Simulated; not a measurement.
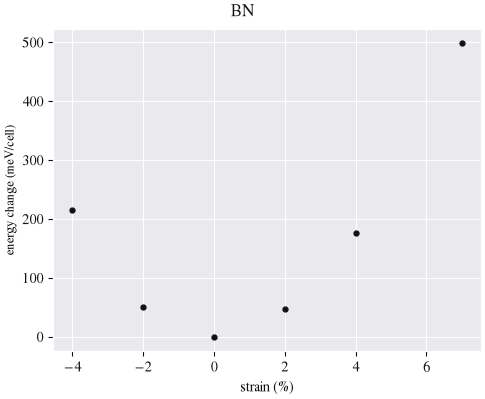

Plotted: energy change against strain for BN (a slab or sheet, periodic in two directions).

Starting cell:
```xyz
2
Lattice="2.5088 0.0000 0.0000 -1.2544 2.1727 0.0000 0.0000 0.0000 28.0000" Properties=species:S:1:pos:R:3 pbc="T T T"
B     0.0000    1.4485   14.0000
N     1.2544    0.7242   14.0000
```

Method: a free-standing sheet under strain in its plane, atoms relaxed at each strain, energy counts from the given unstrained cell, the sheet is isolated along c, plane waves with PAW datasets, Γ-centred k mesh. Level: PBE with D3(BJ), no spin polarisation.

| setting | value |
| --- | --- |
| wave cutoff | 420 eV |
| k mesh | 12×12×1 |
| occupations | Gaussian |
| smearing width | 0.02 eV |
| boundary | isolated |
| strain kind | biaxial |

Is the given structure stable along this path?

Answer. Yes: the energy rises on both sides of the starting structure, which is therefore a minimum along this path.

Caveats: structure snapped to symmetry.

Wall-clock times with 2 atoms in the input: PBE+D3(BJ) relaxation (5 runs), 6.4 to 8 s each on one thread (processor not recorded); PBE+D3(BJ) cell relaxation, 32 s on one thread of Intel Xeon at 2.5 GHz (Skylake/Cascade Lake). This isn't a like-for-like benchmark. Some hosts were shared, and the program was a development build.
